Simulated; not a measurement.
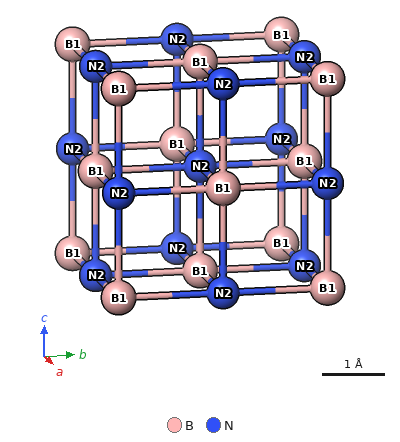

Fig. 1: The input geometry of the first run (ball-and-stick view of the cell 4 times as large as that of the calculation, set on its symmetry axes, seen slightly off an axis; atoms are numbered from 1 in the order of the input). An atom can appear more than once, as a periodic image. Near neighbours in the periodic cell (some may lie outside the picture): B has 6 N at 1.75 Å; N has 6 B at 1.75 Å.

**BN: a failed or faulty run and its cure**

System: BN (2 atoms in the cell).
Method of the first run: DFT, r2SCAN, plane waves, PAW, no spin polarisation.

The structure was built on a prototype by a generator. Some settings of this run were made unusual or wrong on purpose. The geometry comes from this level: r2SCAN. Text and figures count atoms from 1; the logs count them from 0 in places.

## Input file, the first run
```yaml
crystal:
  lattice:
    - [0.0, 1.745825935, 1.745825935]
    - [1.745825935, 0.0, 1.745825935]
    - [1.745825935, 1.745825935, 0.0]
  atoms:
    - { symbol: B, position: [0.0, 0.0, 0.0] }
    - { symbol: "N", position: [0.5, 0.5, 0.5] }
kpoints:
  mp_grid: { grid: [2, 4, 6] }
hamiltonian:
  xc: r2scan
scf:
  occupations: { method: fixed }
  n_extra_bands: 4
output:
  forces: true
  stress: true
  eigenvalues: true
```

Command:
```bash
dft run input.yaml --threads 4 --pin off --max-ram 3686MiB --backend cpu --events-out ev --progress --plain --runs-dir out
```

Hardware: 4 threads of Arm Neoverse N1, 112 GiB of memory available, shared host.

## Output, shortened to warnings, some set-up lines, iterations and results (the first run)
```
Warning: crystal.symmetry: narrowed to the stabiliser of the k-point mesh — unitary ops 48 → 4; excluded 44 operations that carry a point of the 2×4×6 mesh (shift [0, 0, 0]) off the mesh (the run samples exactly the mesh kpoints.mp_grid names, as under crystal.symmetry.detect: false, and its converged state has the mesh's symmetry, not the crystal's; ε∞, the Born charges and the force constants …
Basis set: ecut = 500 eV, 283 PW (Γ), exchange–correlation on 80×80×80 points (64 copies of the dense FFT grid, shifted against one another)
Symmetry: 4 space group operations
k-points: 21 of 48
Initial density: superposition of atomic densities (neutral atoms: chi_scale 0, normalization atom), corrected by the library's trained network
[...]
SCF iter   1: F=—  HF=-539.415739 eV  |F-HF|=—  |Δ(HF+E_count)|=         —  Δρ=4.50e-2  dr2=1.70e-1  dr2_τ=3.12e-1  ethr=1.77e-3  ⟨swp⟩=4.0  Hψ=960  notcnv=0  defer=37
SCF iter   2: F=—  HF=-539.528843 eV  |F-HF|=—  |Δ(HF+E_count)|=   1.13e-1  Δρ=1.53e-2  dr2=7.97e-3  dr2_τ=6.13e-3  ethr=1.77e-3  ⟨swp⟩=2.9  Hψ=462  notcnv=0  defer=38
SCF iter   3: F=—  HF=-539.531100 eV  |F-HF|=—  |Δ(HF+E_count)|=   2.26e-3  Δρ=7.45e-3  dr2=1.99e-3  dr2_τ=1.52e-4  ethr=9.97e-5  ⟨swp⟩=2.6  Hψ=247  notcnv=0  defer=42
SCF iter   4: F=—  HF=-539.531916 eV  |F-HF|=—  |Δ(HF+E_count)|=   8.15e-4  Δρ=1.90e-3  dr2=1.15e-4  dr2_τ=1.10e-5  ethr=2.48e-5  ⟨swp⟩=3.0  Hψ=288  notcnv=0  defer=42
SCF iter   5: F=—  HF=-539.531968 eV  |F-HF|=—  |Δ(HF+E_count)|=   5.23e-5  Δρ=3.84e-4  dr2=6.82e-6  dr2_τ=3.77e-7  ethr=1.44e-6  ⟨swp⟩=2.1  Hψ=219  notcnv=0  defer=36
SCF iter   6: F=—  HF=-539.531970 eV  |F-HF|=—  |Δ(HF+E_count)|=   2.18e-6  Δρ=2.59e-5  dr2=2.20e-8  dr2_τ=3.86e-9  ethr=1.25e-9  ⟨swp⟩=4.9  Hψ=975  notcnv=0
SCF iter   7: F=-539.531970 eV  HF=-539.531970 eV  |F-HF|=2.57e-10  |Δ(HF+E_count)|=   2.63e-8  Δρ=1.94e-6  dr2=1.56e-10  dr2_τ=5.58e-12  ethr=2.76e-10  ⟨swp⟩=2.0  Hψ=590  …
SCF 1 converged in 7 iterations: F = -539.531970 eV  dr2 = 1.56e-10
SCF converged after 7 iterations
Free energy (F): -539.531970 eV
Harris-Foulkes:  -539.531970 eV  (|F-HF|=2.57e-10)
Internal energy: -539.531970 eV  (E = F + TS)
E sigma→0 (E₀):  -539.531970 eV
Fermi energy:    14.331634 eV
--- Per-component energies (eV) ---
  E_band       = 44.485044
  E_kinetic    = 185.512903
  E_local      = -127.419545  (includes V_loc(G=0)·N_el)
  E_nonlocal   = 54.610758
  E_hartree    = 37.237921
  E_xc         = -91.561613
  E_vxc        = -127.105584  (∫ρ·V_xc dr)
  E_paw        = -209.016050  (= ΣΔE_a)
  E_vpaw       = -22.709227  (= ΣTr[D̂ρ^β])
  E_aug_tail   = 0.000025  (compensation charges beyond the density's cutoff)
  E_vtau       = 7.119930  (kinetic-family band-sum trace: ∫τ·v_τ [+ j·A + Jᵃ·Aᵃ] dr)
  E_ewald      = -388.848362
  E_core_change = -0.048007  (= ΣΔE_core)
  E_smearing   = -0.000000  (= −TS)
  E_closure    = 0.000000  (closes the sum)
  Σ components = -539.531970   (vs F -539.531970, Δ=0.00e0)
--- Forces (eV/Å), atoms counted from 1 ---
  atom   1  B      0.00000000     0.00000000     0.00000000
  atom   2  N      0.00000000     0.00000000     0.00000000
  max |Σ_I F_I| component: 0.00e0 eV/Å
--- Stress (GPa, compression-positive) ---
      -11.558518      -0.748910       0.748910
       -0.748910      11.828472      11.609550
        0.748910      11.609550      11.828472
  P = ⅓ Tr σ = 4.0328 GPa (40.328 kbar)
```

### What went wrong, and how is the input to be mended?

Some settings of this run were drawn to be unusual or wrong. It converged; results that depend on the unusual settings are not reference values. Warnings of the run: the k-point mesh lowers the symmetry that the run can use. So coarse a mesh can miss the band edges, so the true gap of this method can be much smaller, or zero.

A run of the same system that converges differs from this input as follows (lines with − go, lines with + come):
```diff
-  mp_grid: { grid: [2, 4, 6] }
+  mp_grid: { grid: [8, 8, 8] }
```

## Output, shortened to warnings, some set-up lines, iterations and results (the second run)
```
Basis set: ecut = 500 eV, 283 PW (Γ), exchange–correlation on 80×80×80 points (64 copies of the dense FFT grid, shifted against one another)
Symmetry: 48 space group operations
k-points: 29 of 512
Initial density: superposition of atomic densities (neutral atoms: chi_scale 0, normalization atom), corrected by the library's trained network
[...]
SCF iter   1: F=—  HF=-540.133915 eV  |F-HF|=—  |Δ(HF+E_count)|=         —  Δρ=2.58e-2  dr2=6.36e-2  dr2_τ=2.55e-1  ethr=1.77e-3  ⟨swp⟩=4.0  Hψ=1327  notcnv=0  defer=51
SCF iter   2: F=—  HF=-540.248265 eV  |F-HF|=—  |Δ(HF+E_count)|=   1.14e-1  Δρ=8.49e-3  dr2=2.33e-3  dr2_τ=2.04e-3  ethr=7.95e-4  ⟨swp⟩=2.4  Hψ=637  notcnv=0  defer=53
SCF iter   3: F=—  HF=-540.248911 eV  |F-HF|=—  |Δ(HF+E_count)|=   6.46e-4  Δρ=3.89e-3  dr2=6.30e-4  dr2_τ=5.67e-5  ethr=2.91e-5  ⟨swp⟩=2.6  Hψ=344  notcnv=0  defer=55
SCF iter   4: F=—  HF=-540.248966 eV  |F-HF|=—  |Δ(HF+E_count)|=   5.49e-5  Δρ=1.05e-3  dr2=3.63e-5  dr2_τ=5.24e-6  ethr=7.87e-6  ⟨swp⟩=2.1  Hψ=299  notcnv=0  defer=55
SCF iter   5: F=—  HF=-540.248968 eV  |F-HF|=—  |Δ(HF+E_count)|=   1.77e-6  Δρ=2.21e-4  dr2=2.07e-6  dr2_τ=2.09e-7  ethr=4.53e-7  ⟨swp⟩=1.8  Hψ=301  notcnv=0  defer=6
SCF iter   6: F=-540.248968 eV  HF=-540.248968 eV  |F-HF|=8.23e-9  |Δ(HF+E_count)|=   1.53e-7  Δρ=2.28e-5  dr2=1.97e-8  dr2_τ=1.05e-9  ethr=1.25e-9  ⟨swp⟩=4.9  Hψ=1326  …
SCF 1 converged in 6 iterations: F = -540.248968 eV  dr2 = 1.97e-8
SCF converged after 6 iterations
Free energy (F): -540.248968 eV
Harris-Foulkes:  -540.248968 eV  (|F-HF|=8.23e-9)
Internal energy: -540.248968 eV  (E = F + TS)
E sigma→0 (E₀):  -540.248968 eV
Fermi energy:    14.407266 eV
--- Per-component energies (eV) ---
  E_band       = 42.943862
  E_kinetic    = 183.814583
  E_local      = -126.176736  (includes V_loc(G=0)·N_el)
  E_nonlocal   = 55.062694
  E_hartree    = 36.455370
  E_xc         = -91.711989
  E_vxc        = -127.398765  (∫ρ·V_xc dr)
  E_paw        = -208.796544  (= ΣΔE_a)
  E_vpaw       = -22.432928  (= ΣTr[D̂ρ^β])
  E_aug_tail   = 0.000024  (compensation charges beyond the density's cutoff)
  E_vtau       = 7.162959  (kinetic-family band-sum trace: ∫τ·v_τ [+ j·A + Jᵃ·Aᵃ] dr)
  E_ewald      = -388.848362
  E_core_change = -0.048007  (= ΣΔE_core)
  E_smearing   = -0.000000  (= −TS)
  E_closure    = 0.000000  (closes the sum)
  Σ components = -540.248968   (vs F -540.248968, Δ=0.00e0)
--- Forces (eV/Å), atoms counted from 1 ---
  atom   1  B     -0.00000000     0.00000000     0.00000000
  atom   2  N      0.00000000     0.00000000    -0.00000000
  max |Σ_I F_I| component: 5.29e-30 eV/Å
--- Stress (GPa, compression-positive) ---
       -0.005288       0.000000      -0.000000
        0.000000      -0.005288       0.000000
        0.000000       0.000000      -0.005288
  P = ⅓ Tr σ = -0.0053 GPa (-0.053 kbar)
```

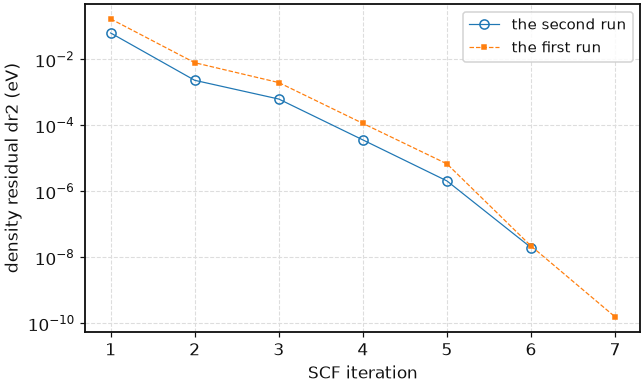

Fig. 2: Convergence of the two runs: density residual dr2 against the SCF iteration. The second run takes 6 iterations in all, and the first run takes 7.

## The two runs side by side

| quantity | the first run | the second run |
| --- | --- | --- |
| outcome | converged | converged |
| free energy per atom (eV) | −269.7660 | −270.1245 |
| gap on the mesh (eV) | 1.59 | 1.49 |
| pressure (GPa) | 4.03 | −0.01 |
| largest force (eV/Å) | 0.000 | 0.000 |
| SCF iterations | 7 | 6 |
| irreducible k-points | 21 | 29 |
| plane waves at Γ | 283 | 283 |
| wall time (shared host) | 0.7 s | 0.64 s |

The free energy of the second run is 358.5 meV per atom lower, which measures how much it depends on this numerical setting. The gap on the mesh goes from 1.59 to 1.49 eV. The pressure goes from 4.03 to −0.01 GPa. The SCF takes 6 iterations against 7. The irreducible k-points go from 21 to 29.
